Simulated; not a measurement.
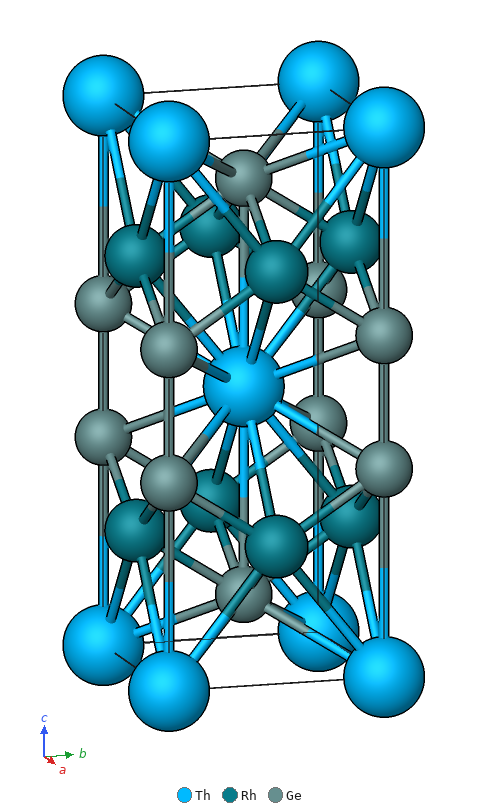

The figure gives a ball-and-stick picture of the atoms, viewed slightly off an axis. The lines enclose the conventional unit cell; boundary atoms appear with their images.

Sticks join Ge–Ge up to 2.78 Å, Ge–Rh up to 3.10 Å, Ge–Th up to 4.01 Å, Rh–Th up to 3.66 Å (cut-off distances).

What is the formula unit?

ThGe₂Rh₂. The cell holds 2 Th, 4 Ge, 4 Rh, counting shared atoms by their share.

What are the crystal system and the lattice centring?

Body-centred tetragonal.

What space-group symmetry does the structure have?

I4/mmm (No. 139), with Th on 2a, Rh on 4d and Ge on 4e.

What is the coordination of Th?

Ten Ge and eight Rh. Not all metal-metal contacts are counted.

Describe the bonded network.

The bonds build a three-dimensional framework.

The structure comes from a structure type known for this compound. Earlier steps of the study may have refined or changed the cell and positions. It was the input of a calculation with the program.

The PBEsol single point behind this (10 atoms in its input) took 4.8 s on 8 threads (processor not recorded). Launch command: `dft run input.yaml --threads 8 --pin off --max-ram 12288MiB --backend cpu --events-out ev --progress --plain --runs-dir out`. The program was a development build.
